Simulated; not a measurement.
A series of calculations on Al32H

## 1. Relaxation

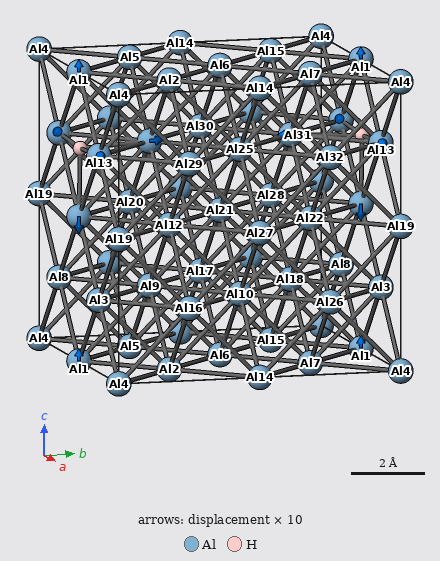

A relaxation of a defect cell of composition Al32H. The starting structure is drawn; blue arrows show the displacements, magnified 10 times.

Style: ball-and-stick. Shown: the cell of the calculation, slightly off an axis.

It is an interstitial H in fcc Al. The run prepares the start of a later molecular dynamics calculation, from a guessed geometry.

The calculation used DFT PBE, scalar-relativistic, plane waves, PAW. (plane-wave cutoff 420 eV; k-point mesh 2 × 2 × 2; occupations fermi dirac; smearing width 0.15 eV; no spin polarisation; atoms relaxed in a fixed cell; force threshold 0.08 eV/Å; at most 25 steps)

Describe the change and its energy.

The energy falls by 40.2 meV per cell of the calculation in 1 accepted move (2 points after the start). The largest force component goes from 0.45 to 0.062 eV/Å. 1 step only repeated the SCF at the same geometry. The atom that moves furthest is an Al atom (0.051 Å along −c). H stays in place. The lattice vectors keep their values. Some distances before and after: Al–Al 2.864 → 2.930 Å, Al–H 1.908 → 1.960 Å, Al–H 1.995 → 2.038 Å, Al–H 2.031 → 2.071 Å. The run took 16 s on 2 threads of Intel(R) Xeon(R) Platinum 8488C (Sapphire Rapids), with other jobs on the host, peak memory 1.1 GiB.

Limits of the set-up: the k-point mesh may be coarse for a cell with partly filled bands; the program's low-accuracy preset was used; the periodic images lie only 8.1 Å apart, so the values are limited by the cell's size.

## 2. Dynamics

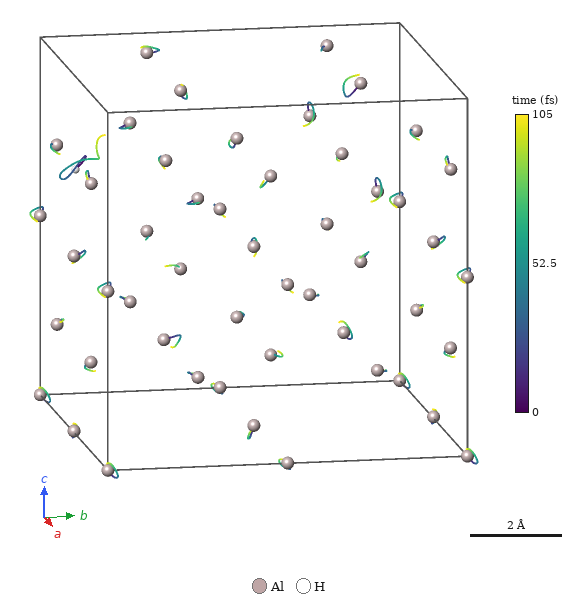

First-principles dynamics of Al with an interstitial H (33 atoms in the cell), 105 fs long. Lines trace each atom's path, coloured by time; spheres stand at the starting positions. Seen slightly off an axis in the simulation cell.

Method: DFT PBE, scalar-relativistic, plane waves, PAW. Settings: plane-wave cutoff 420 eV; k-point mesh 2 × 2 × 2; Fermi-Dirac smearing 0.15 eV; low-accuracy preset; Nosé-Hoover thermostat (NVT); set temperature 1200 K; time step 0.75 fs; thermostat time 100.0 fs.

**What do the traces tell about the motion?**

Root-mean-square distances from the starting positions over the second half, with the common drift of all atoms taken out: H 0.87 Å, Al 0.24 Å. The run lasts only 105 fs, too short to tell vibration from diffusion. The conserved quantity stays between −0.00048 and 0.032 meV per atom of its start. A straight-line fit has a slope that amounts to +0.012 meV per atom over 105 fs (under 0.1 % of the mean kinetic energy), and the ripple about it is under 0.1 % of the kinetic energy's fluctuation. With a drift under 2 % and a ripple under 7 %, the integration is accurate.

Limits of the set-up: the k-point mesh may be coarse for a cell with partly filled bands; the program's low-accuracy preset was used; the periodic images lie only 8.1 Å apart, so the values are limited by the cell's size.

The run took 9.4 min on 2 threads of Intel(R) Xeon(R) Platinum 8488C (Sapphire Rapids), on a shared host, peak memory 1.2 GiB.

## 3. Dynamics

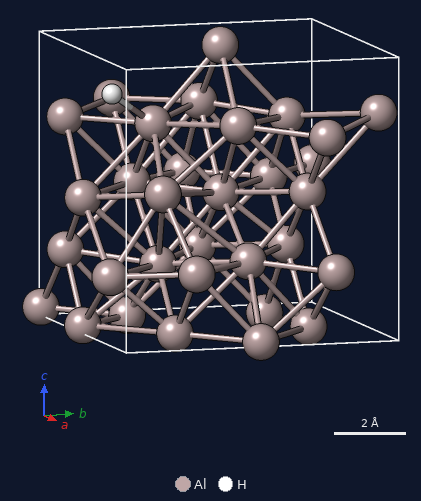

Starting frame of a dynamics run of Al with an interstitial H (33 atoms in the cell). It starts from the last geometry of an earlier run, with fresh velocities. The picture is a ball-and-stick view of the simulation cell, seen slightly off an axis. Bonds to atoms that aren't drawn are left out.

Computed with DFT PBE, scalar-relativistic, plane waves, PAW.

Input
```yaml
accuracy: low
crystal:
  lattice:
    - [8.1, 0.0, 0.0]
    - [0.0, 8.1, 0.0]
    - [0.0, 0.0, 8.1]
  atoms:
    - { symbol: Al, position: [0.46470608, 0.00643025, 0.0208036] }
    - { symbol: Al, position: [0.75823553, 0.25065168, 0.02139128] }
    - { symbol: Al, position: [0.76012577, 0.01236401, 0.23037528] }
    - { symbol: Al, position: [0.01577405, -0.00367755, 0.025427] }
    - { symbol: Al, position: [0.26062544, 0.23400816, 0.01892329] }
    - { symbol: Al, position: [0.50914632, 0.49621869, -0.00456556] }
    - { symbol: Al, position: [0.70747916, 0.75694441, 0.01745002] }
    - { symbol: Al, position: [0.26620681, 0.00588276, 0.26223757] }
    - { symbol: Al, position: [0.49374537, 0.27303311, 0.23040463] }
    - { symbol: Al, position: [0.75230793, 0.52169183, 0.26385857] }
    - { symbol: Al, position: [0.49875149, -0.00377665, 0.47632916] }
    - { symbol: Al, position: [0.7588723, 0.20621192, 0.51418779] }
    - { symbol: Al, position: [0.80186294, -0.01629523, 0.77491896] }
    - { symbol: Al, position: [-0.00687097, 0.49082283, 0.01286367] }
    - { symbol: Al, position: [0.23501626, 0.74611849, 0.00240252] }
    - { symbol: Al, position: [-0.02674089, 0.26153436, 0.2583584] }
    - { symbol: Al, position: [0.2245666, 0.50440869, 0.24895829] }
    - { symbol: Al, position: [0.5022679, 0.73890663, 0.28215265] }
    - { symbol: Al, position: [0.01336264, -0.00724131, 0.4897969] }
    - { symbol: Al, position: [0.24328937, 0.25751954, 0.48786216] }
    - { symbol: Al, position: [0.49537678, 0.50290192, 0.47351683] }
    - { symbol: Al, position: [0.75375763, 0.73839457, 0.50071472] }
    - { symbol: Al, position: [0.25127038, 0.0094427, 0.728999] }
    - { symbol: Al, position: [0.48180075, 0.25868851, 0.72546439] }
    - { symbol: Al, position: [0.76340071, 0.48113468, 0.74459478] }
    - { symbol: Al, position: [-0.01194973, 0.76833356, 0.24585817] }
    - { symbol: Al, position: [0.01509175, 0.51448339, 0.48307465] }
    - { symbol: Al, position: [0.24961301, 0.75771491, 0.48586483] }
    - { symbol: Al, position: [0.00375431, 0.2595764, 0.75074335] }
    - { symbol: Al, position: [0.25199322, 0.50125413, 0.76246711] }
    - { symbol: Al, position: [0.51387077, 0.73945245, 0.73640264] }
    - { symbol: Al, position: [-0.00424898, 0.73431369, 0.7237761] }
    - { symbol: H, position: [0.59491879, 0.0716157, 0.8521703] }
basis:
  ecutwfc: 420.0
kpoints:
  mp_grid: { grid: [2, 2, 2] }
hamiltonian:
  xc: pbe
scf:
  occupations: { method: fermi_dirac, width: 0.15 }
  lower_state_search: "off"
md:
  timestep: 0.5
  n_steps: 210
  ensemble: nvt_langevin
  temperature: 1680.0
  initial_velocities: maxwell_boltzmann
  seed: 527954
  friction: 0.02
```

Command:
```bash
dft run input.yaml --threads 2 --pin off --max-ram 5120MiB --backend cpu --events-out ev --progress --plain --runs-dir out
```

**What does the trajectory do?**

The mean temperature in the second half is 1567 K (standard deviation 134 K). The potential energy in the second half lies on average 110 meV per atom above the first frame. Root-mean-square distances from the starting positions over the second half, with the common drift of all atoms taken out: H 1.00 Å, Al 0.44 Å. The run lasts only 105 fs, too short to tell vibration from diffusion.

Along the run (each row but the first and the last is the mean over the interval that it begins):

```json
{"time (fs)": "0.0", "potential energy (meV/atom)": "0.0", "T (K)": "1629"}
{"time (fs)": "10.5", "potential energy (meV/atom)": "43.3", "T (K)": "1572"}
{"time (fs)": "21.0", "potential energy (meV/atom)": "89.9", "T (K)": "1377"}
{"time (fs)": "31.5", "potential energy (meV/atom)": "117.1", "T (K)": "1240"}
{"time (fs)": "42.0", "potential energy (meV/atom)": "108.7", "T (K)": "1405"}
{"time (fs)": "52.5", "potential energy (meV/atom)": "110.2", "T (K)": "1520"}
{"time (fs)": "63.0", "potential energy (meV/atom)": "122.2", "T (K)": "1572"}
{"time (fs)": "73.5", "potential energy (meV/atom)": "113.8", "T (K)": "1563"}
{"time (fs)": "84.0", "potential energy (meV/atom)": "111.3", "T (K)": "1421"}
{"time (fs)": "94.5", "potential energy (meV/atom)": "94.4", "T (K)": "1751"}
{"time (fs)": "105.0", "potential energy (meV/atom)": "103.3", "T (K)": "1724"}
```

The paths of the atoms:

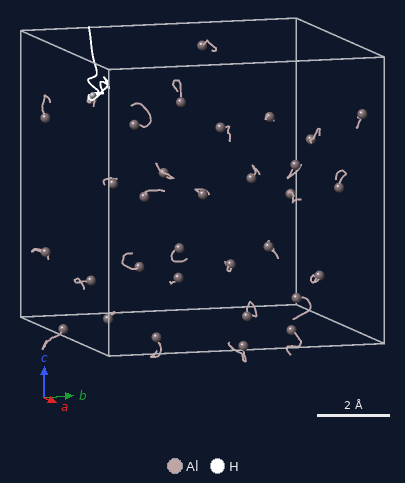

Limits of the set-up: the k-point mesh may be coarse for a cell with partly filled bands; the program's low-accuracy preset was used; the periodic images lie only 8.1 Å apart, so the values are limited by the cell's size.
